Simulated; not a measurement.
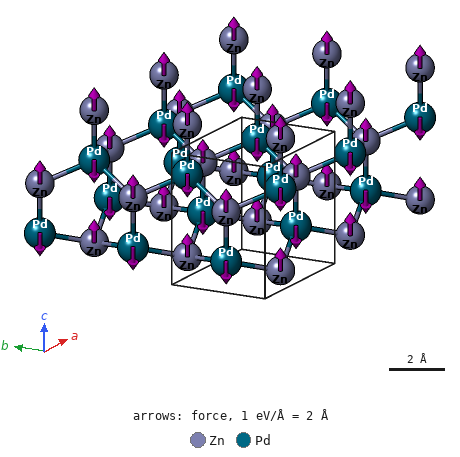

Starting geometry of solid ZnPd (a generated structure, set up in P6_3mc) with the computed forces as purple arrows. A ball-and-stick model of the cell of the calculation, reduced to other axes, repeated 3 × 3 × 1 with one cell outlined, seen from a free direction. Lengths and directions refer to the drawn axes.

Level of theory: DFT, PAW plane waves, PBE. Settings: plane-wave cutoff 420 eV; k-point mesh 6 × 6 × 3; occupations fermi dirac; smearing width 0.0414 eV; no spin polarisation; cell and atoms relaxed; at most 40 steps.

Question: Is this structure relaxed? If not, where do the atoms go?

Answer: It isn't relaxed: the largest force vector, on Zn atoms, is 0.50 eV/Å. The atoms end up moving mostly along the starting forces (cosine between the two patterns 1.00). The energy falls by 1277 meV per atom in 14 accepted moves (17 points after the start). The largest force component goes from 0.5 to under 0.0001 eV/Å. The pressure goes from 61.10 to 0.00 GPa. The SCF was repeated 3 times at an unchanged geometry on a basis and grid sized afresh for the cell, which shifted the energy by 59.1 meV per atom at most. The largest moves relative to the cell, 0.31 Å, are those of Zn and Pd atoms. Largest moves by element: Zn 0.31 Å, Pd 0.31 Å. The volume changes by +33.9 %, with a = b 3.527 → 4.339 Å (+23.0 %), c 5.645 → 4.994 Å (−11.5 %). Among the contacts that change: Pd–Zn 3.512 → 2.497 Å, Pd–Zn 2.133 → 2.497 Å, Pd–Zn 2.150 → 2.505 Å. New near contacts form: Pd–Zn (3.51 → 2.50 Å). Among the angles between lasting bonds that change: Zn–Pd–Zn 108.7° → 90.0°, Pd–Zn–Pd 108.7° → 90.0°, Pd–Zn–Pd 110.2° → 120.0°. The space group (tolerance 0.01 Å) goes from P6_3mc (No. 186) to P6_3/mmc (No. 194).

Limits of the set-up: the k-point mesh may be coarse for a cell with partly filled bands.

Run time: the run behind this (4 atoms in its input) took 37 s of wall time on one thread (processor not recorded). Launch command: `dft run input.yaml --threads 1 --pin off --max-ram 2560MiB --backend cpu --events-out ev --progress --plain --runs-dir out`. The program was a development build.
